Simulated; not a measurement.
Geometry relaxation of CdTe (part 1 of 2)

- system: CdTe (2 atoms in the cell)
- method: DFT, PBE, plane waves, PAW, no spin polarisation

The structure was built on a prototype by a generator.

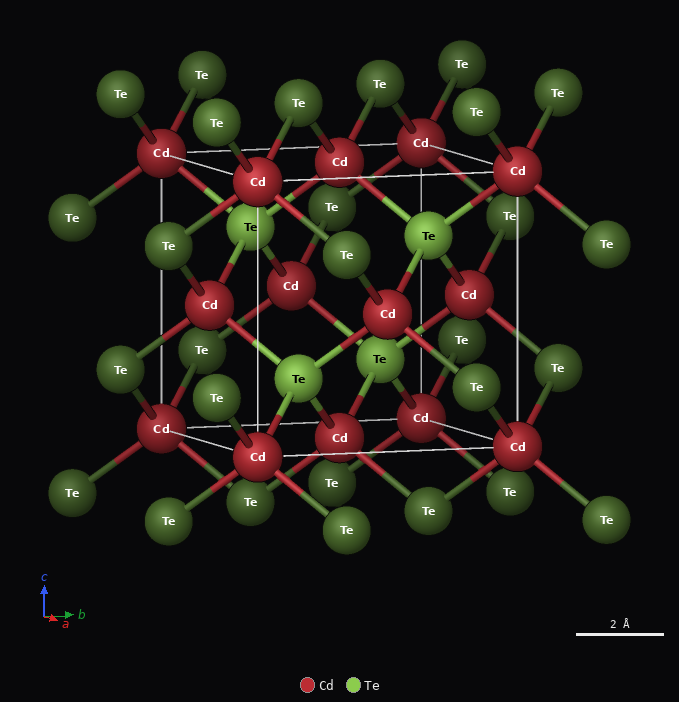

Figure 1. The starting structure (ball-and-stick view of the cell 4 times as large as that of the calculation, set on its symmetry axes, seen slightly off an axis; neighbours outside the cell are drawn fainter). Near neighbours in the crystal (not all of them lie inside the picture): Cd has 4 Te at 2.78 Å; Te has 4 Cd at 2.78 Å.

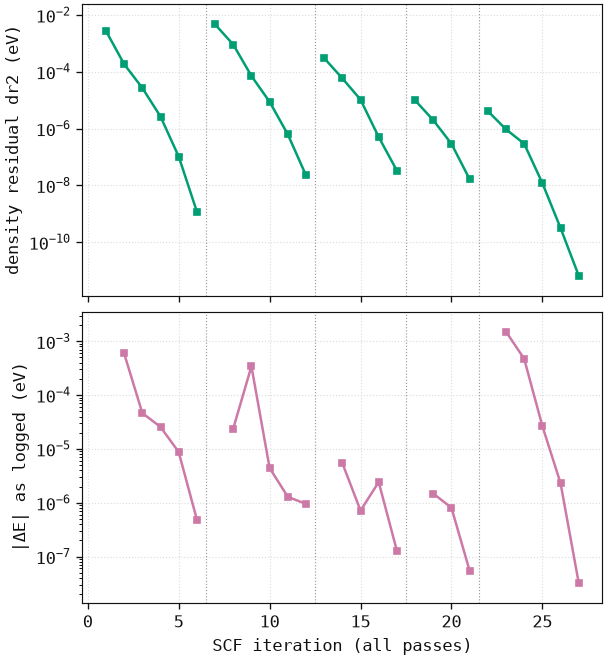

Figure 2. Convergence of the self-consistent field: density residual dr2 and size of the energy change against the SCF iteration. The dotted lines part the SCF passes of the relaxation: geometry steps, rejected trials and re-solves on a re-selected basis. The 5 passes take 4 to 6 iterations each, 27 in all.

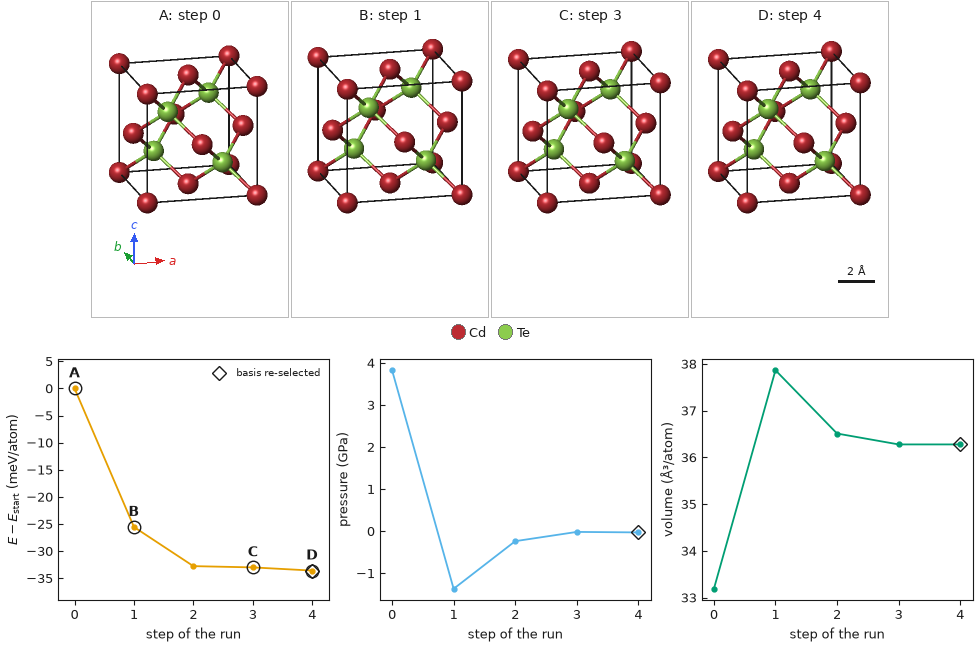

Figure 3. Frames of the relaxation (ball-and-stick view of the cell 4 times as large as that of the calculation, set on its symmetry axes, seen slightly off an axis) above the curves, on which the letters mark them (the first geometry is step 0 here and step 1 in the log).

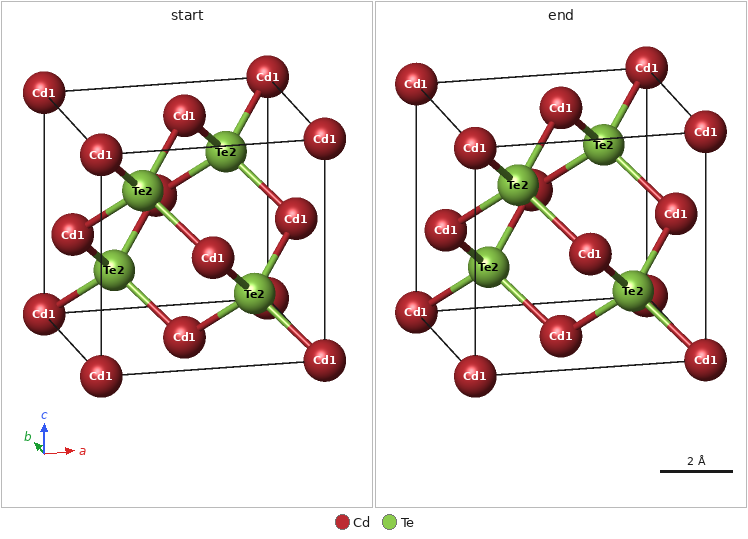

Figure 4. Before (left) and after (right) the relaxation, at one scale (ball-and-stick view of the cell 4 times as large as that of the calculation, set on its symmetry axes, seen slightly off an axis). No atom moves by more than 0.005 Å relative to the cell. The drawn cell changes as follows: a = b = c 6.427 → 6.621 Å (+3.0 %); the volume changes by +9.3 %. Among the contacts that change: Cd1–Te2 2.783 → 2.867 Å. The space group stays F-43m (No. 216). Over 3 geometry steps the energy falls by 33.0 meV per atom. All forces vanish by symmetry, so only the cell relaxes. The pressure goes from 3.83 to −0.03 GPa. A last SCF at the same geometry on a re-selected plane-wave basis shifts the energy by −0.6 meV per atom. (Atoms are counted from 1 in the order of the input.)

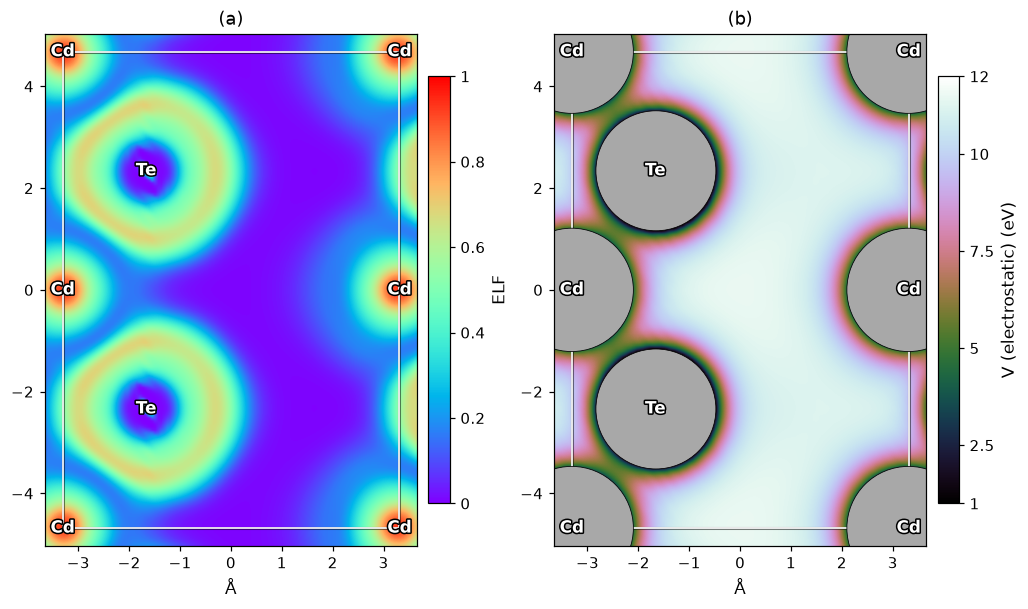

Figure 5. (a) ELF; (b) electrostatic potential energy of an electron on the (011) plane of the conventional cell. Grey discs, where drawn, cover atomic cores. The plane passes through Cd and Te nuclei. Cd–Te (2.87 Å): the ELF peaks at about 0.70 in the valence shell of Te, 1.2 Å from its nucleus, and drops to about 0.15 between the two atoms. The strong features right at Cd lie inside the PAW spheres (semicore, d or f shells) and say nothing about bonding. Outside the cores the potential energy rises away from the atoms and is highest about 2.9 Å from the nearest atoms; outside the discs it spans about 10 eV, and its zero is arbitrary. The fields are those of the smooth PAW valence density.

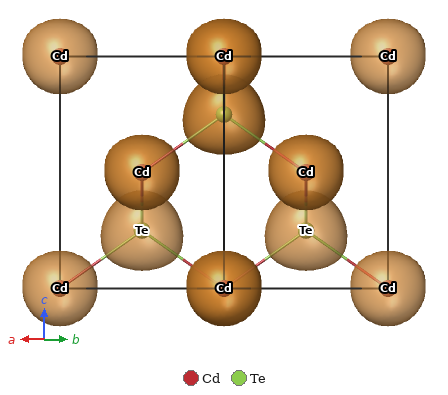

Figure 6. Isosurface of the valence electron density at 0.4 e/Å³ (orange), seen along [110]. Sticks mark near contacts. The outline is the cell set on symmetry axes. At this value the density breaks into separate islands; it holds about 85 % of the electrons treated as valence (semicore included). It is pinched off along the Cd–Te (2.87 Å) contacts. On the grid the lowest density along these lines, outside the cores, is 0.31 e/Å³ (Cd–Te, 2.87 Å).

The input and output of the run follow.

### The input
```yaml
crystal:
  lattice:
    - [0.0, 3.2136470684, 3.2136470684]
    - [3.2136470684, 0.0, 3.2136470684]
    - [3.2136470684, 3.2136470684, 0.0]
  atoms:
    - { symbol: Cd, position: [0.0, 0.0, 0.0] }
    - { symbol: Te, position: [0.25, 0.25, 0.25] }
kpoints:
  mp_grid: { grid: [6, 6, 6] }
hamiltonian:
  xc: pbe
scf:
  occupations: { method: fermi_dirac, width: 0.02 }
relax:
  f_tol: 0.005
  cell: {}
output:
  write_density: true
  write_potential: true
  elf: true
  volumetric_format: npy
```

Run as:
```bash
dft run input.yaml --threads 4 --pin off --max-ram 7372MiB --backend cpu --events-out ev --progress --plain --runs-dir out
```

### Output
```
Engine: dft, aarch64-unknown-linux-gnu
Pseudopotentials: kind: paw
Pseudopotential: Cd, paw, valence charge 20, recommended cutoff 420 eV (normal), Cd.paw
Pseudopotential: Te, paw, valence charge 16, recommended cutoff 420 eV (normal), Te.paw
Functional definition: PBE
  parameter kappa = 0.804
  parameter beta = 0.06672455060314922
  exchange = pbe_x(kappa = kappa, mu = beta*pi^2/3)
  correlation = pbe_c(beta = beta)
Crystal: 2 atoms, lattice volume = 66.378 Å³
Basis set: ecut = 420 eV, 1291 PW (Γ), exchange–correlation on 64×64×64 points (8 copies of the dense FFT grid, shifted against one another)
Bands: 22, of which v1, the nominal top of the filled ones, is band 18 counted from 1 (17 counted from 0)
Symmetry: 24 space group operations
Space group: F-43m (ITA 216), of the structure as read, at distance tolerance 4.0e-5 Å
k-points: 16 of 216 (time reversal used)
Non-local potential: Cd, projectors of the file, l = 0: 3, l = 1: 2, l = 2: 2, l = 3: 1
Non-local potential: Te, projectors of the file, l = 0: 2, l = 1: 2, l = 2: 2, l = 3: 2
PAW form: soft (Blöchl's): semilocal exchange-correlation on the pseudo side does not see the compensation charge
PAW one-centre angular grid: Cd, 590 points (default); XC on 64 Gauss nodes
PAW one-centre angular grid: Te, 590 points (default); XC on 64 Gauss nodes
Initial density: superposition of atomic densities (neutral atoms: chi_scale 0, normalization atom), corrected by the library's trained network
Initial wavefunctions: pseudopotential atomic-orbital guess
Functional: x = pbe(κ = 0.804, μ = 0.2195149727645171), c = pbe(β = 0.06672455060314922)
SCF iter   1: F=—  HF=-15235.267114 eV  |F-HF|=—  |Δ(HF+E_count)|=         —  Δρ=1.30e-3  dr2=2.73e-3  ethr=1.77e-3  ⟨swp⟩=6.4  Hψ=1698  notcnv=0
preconditioner: auto → none  [insulator: Δε(μ)=0.830 eV  Ē_g=11.522 eV  σ=0.020 eV  W_gap=1.00  n_scr=14 (ndim 8)  ℏωp=19.3 eV  f_vac=0.180  D(μ)=0.00/eV (n_scr^D=0)  ε∞_Penn≈3.8]
SCF iter   2: F=—  HF=-15235.266521 eV  |F-HF|=—  |Δ(HF+E_count)|=   5.93e-4  Δρ=5.15e-4  dr2=1.84e-4  ethr=7.59e-6  ⟨swp⟩=2.1  Hψ=691  notcnv=0
SCF iter   3: F=—  HF=-15235.266567 eV  |F-HF|=—  |Δ(HF+E_count)|=   4.63e-5  Δρ=1.96e-4  dr2=2.68e-5  ethr=5.12e-7  ⟨swp⟩=2.9  Hψ=624  notcnv=0
SCF iter   4: F=—  HF=-15235.266593 eV  |F-HF|=—  |Δ(HF+E_count)|=   2.56e-5  Δρ=6.47e-5  dr2=2.63e-6  ethr=7.44e-8  ⟨swp⟩=2.0  Hψ=492  notcnv=0
SCF iter   5: F=—  HF=-15235.266602 eV  |F-HF|=—  |Δ(HF+E_count)|=   8.74e-6  Δρ=1.50e-5  dr2=1.03e-7  ethr=7.30e-9  ⟨swp⟩=2.0  Hψ=496  notcnv=0
SCF iter   6: F=-15235.266602 eV  HF=-15235.266602 eV  |F-HF|=1.98e-9  |Δ(HF+E_count)|=   4.86e-7  Δρ=1.73e-6  dr2=1.18e-9  ethr=2.78e-10  ⟨swp⟩=9.9  Hψ=2142  notcnv=0
SCF 1 converged in 6 iterations: F = -15235.266602 eV  dr2 = 1.18e-9
  greatest PAW one-centre occupation: 1.000 electrons in one spin orbital (limit 2), on the Cd atom at site 0 (counted from 0), in its partial waves of l = 0
relax step   1: F+E_penalty+E_count = -15235.26660211 eV  Δ(F+E_penalty+E_count) = +0.000e0 eV  max|allowed force component| = 9.946e-17 eV/Å  Δτ_max = 0.0000 Å  P = +3.827 GPa  Ω = 66.378 Å³  (6 SCF iters, dr2 threshold 1.00e-7 eV, accepted)
Crystal: 2 atoms, lattice volume = 75.730 Å³
Basis set: ecut = 420 eV, 1459 PW (Γ), exchange–correlation on 64×64×64 points (8 copies of the dense FFT grid, shifted against one another)
Initial density: handed on by an earlier stage of this run
Initial wavefunctions: those handed on with the density
iter 1 solved again at ethr=1.28e-5 eV; its pass at ethr=3.10e-3 eV (dr2=4.61e-3 eV) is discarded
SCF iter   1: F=—  HF=-15235.317322 eV  |F-HF|=—  |Δ(HF+E_count)|=         —  Δρ=2.43e-3  dr2=4.65e-3  ethr=1.28e-5  ⟨swp⟩=2.0  Hψ=2402  notcnv=0
preconditioner: auto → none  [insulator: Δε(μ)=0.483 eV  Ē_g=10.994 eV  σ=0.020 eV  W_gap=1.00  n_scr=14 (ndim 8)  ℏωp=18.1 eV  f_vac=0.230  D(μ)=0.00/eV (n_scr^D=0)  ε∞_Penn≈3.7]
SCF iter   2: F=—  HF=-15235.317346 eV  |F-HF|=—  |Δ(HF+E_count)|=   2.39e-5  Δρ=1.01e-3  dr2=9.03e-4  ethr=1.28e-5  ⟨swp⟩=2.2  Hψ=474  notcnv=0
SCF iter   3: F=—  HF=-15235.317689 eV  |F-HF|=—  |Δ(HF+E_count)|=   3.43e-4  Δρ=2.47e-4  dr2=7.09e-5  ethr=2.51e-6  ⟨swp⟩=2.0  Hψ=550  notcnv=0
SCF iter   4: F=—  HF=-15235.317693 eV  |F-HF|=—  |Δ(HF+E_count)|=   4.42e-6  Δρ=1.03e-4  dr2=8.72e-6  ethr=1.97e-7  ⟨swp⟩=2.0  Hψ=576  notcnv=0
SCF iter   5: F=—  HF=-15235.317694 eV  |F-HF|=—  |Δ(HF+E_count)|=   1.29e-6  Δρ=3.53e-5  dr2=6.21e-7  ethr=2.42e-8  ⟨swp⟩=2.0  Hψ=489  notcnv=0
SCF iter   6: F=-15235.317695 eV  HF=-15235.317695 eV  |F-HF|=5.02e-8  |Δ(HF+E_count)|=   9.50e-7  Δρ=5.18e-6  dr2=2.25e-8  ethr=5.56e-10  ⟨swp⟩=8.9  Hψ=2183  notcnv=0
SCF 2 converged in 6 iterations: F = -15235.317695 eV  dr2 = 2.25e-8
relax step   2: F+E_penalty+E_count = -15235.31769528 eV  Δ(F+E_penalty+E_count) = -5.109e-2 eV  max|allowed force component| = 1.619e-17 eV/Å  Δτ_max = 0.0000 Å  P = -1.368 GPa  Ω = 75.730 Å³  energy of the carried Pulay correction = -2.002e-3 eV  (6 SCF iters, dr2 threshold 2.00e-7 eV, accepted)
Crystal: 2 atoms, lattice volume = 73.022 Å³
Basis set: ecut = 420 eV, 1411 PW (Γ), exchange–correlation on 64×64×64 points (8 copies of the dense FFT grid, shifted against one another)
iter 1 solved again at ethr=7.69e-7 eV; its pass at ethr=3.10e-3 eV (dr2=2.77e-4 eV) is discarded
```

Cost: the PBE relaxation behind this (2 atoms in its input) took 3.9 s on 4 threads of Arm Neoverse V2, with a peak memory of 0.38 GiB. The host was shared, and the program was a development build.
